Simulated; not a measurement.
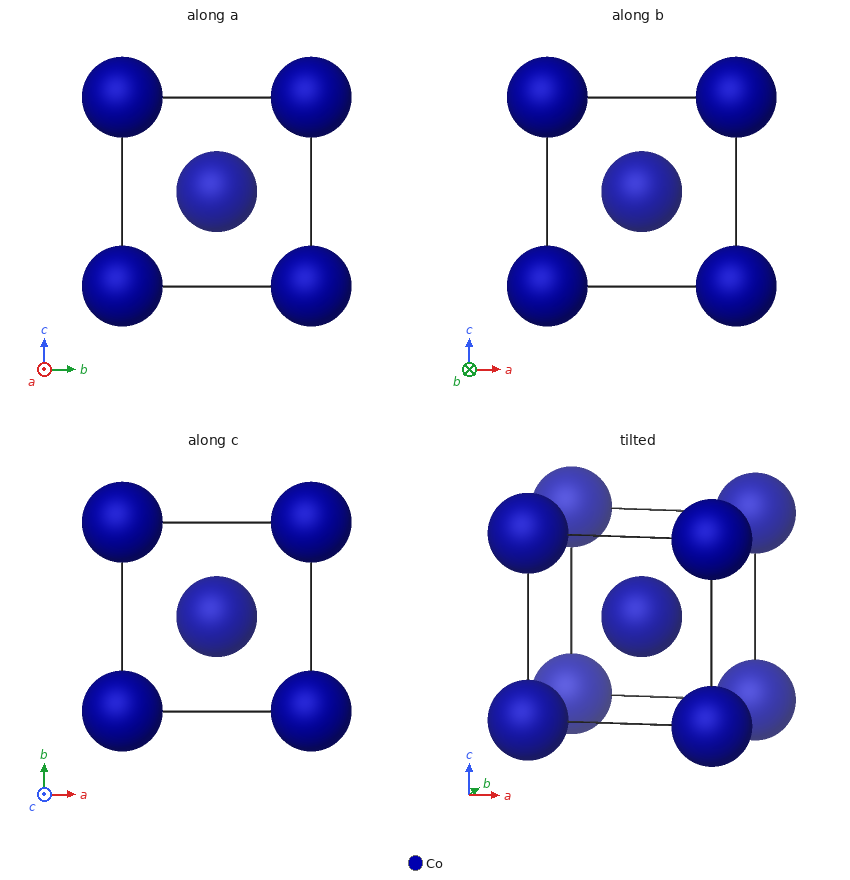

Drawn in the spheres-only manner and seen along the a axis, along the b axis, along the c axis and slightly off an axis. Lines trace the edges of the conventional unit cell.

Lattice parameters: a = 2.889 Å, b = 2.889 Å, c = 2.889 Å, α = 90.00°, β = 90.00°, γ = 90.00°.

> Give the structure in the form of a table of Wyckoff sites.

Space group Im-3m (No. 229).
| atom | site | x | y | z |
| --- | --- | --- | --- | --- |
| Co | 2a | 0.0000 | 0.0000 | 0.0000 |

Starting structure: a structure type filled with this element by a generator (whether the element takes this form wasn't checked). Earlier steps of the study may have refined or changed the cell and positions. It was the input of a calculation with the program.

At this level of theory the cell isn't at rest (stretched, at -6 GPa), so its distances can differ from those at equilibrium, the more so the softer the solid.

Time and hardware: the BLYP equation of state behind this (2 atoms in its input) took 5.6 s (wall time) on 2 threads of Arm Neoverse V1. The host was shared, and the program was a development build.
